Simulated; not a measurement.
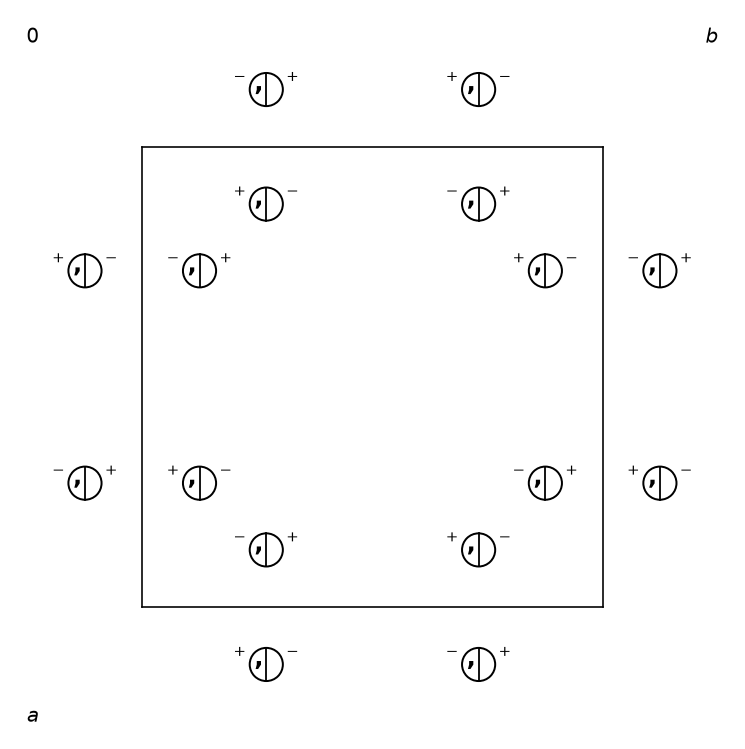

General positions of a space group, projected down c, computed from the operations of a computed or model structure of composition SrHfN2, which need not be its known form.

A circle is a general position, a comma marks the mirror image, + and − with a fraction give the height (along the projection axis: ½+ is ½ plus the coordinate, − is its negative), and a split circle stands for two positions above each other.

Q: Identify the space group.

A: P4/mmm (No. 123); primitive tetragonal, point group 4/mmm, 16 general positions a cell.

Q: Write the general positions (in any order).

A: x, y, z; −x, −y, −z; −y, x, z; y, −x, −z; −x, −y, z; x, y, −z; y, −x, z; −y, x, −z; x, −y, −z; −x, y, z; −y, −x, −z; y, x, z; −x, y, −z; x, −y, z; y, x, −z; −y, −x, z

Time and hardware: the PBE cell relaxation behind this (4 atoms in its input) took 2.7 min on one thread of Intel Xeon Platinum 8259CL (Skylake/Cascade Lake), with a peak memory of 0.65 GiB. The host was shared, and the program was a development build.
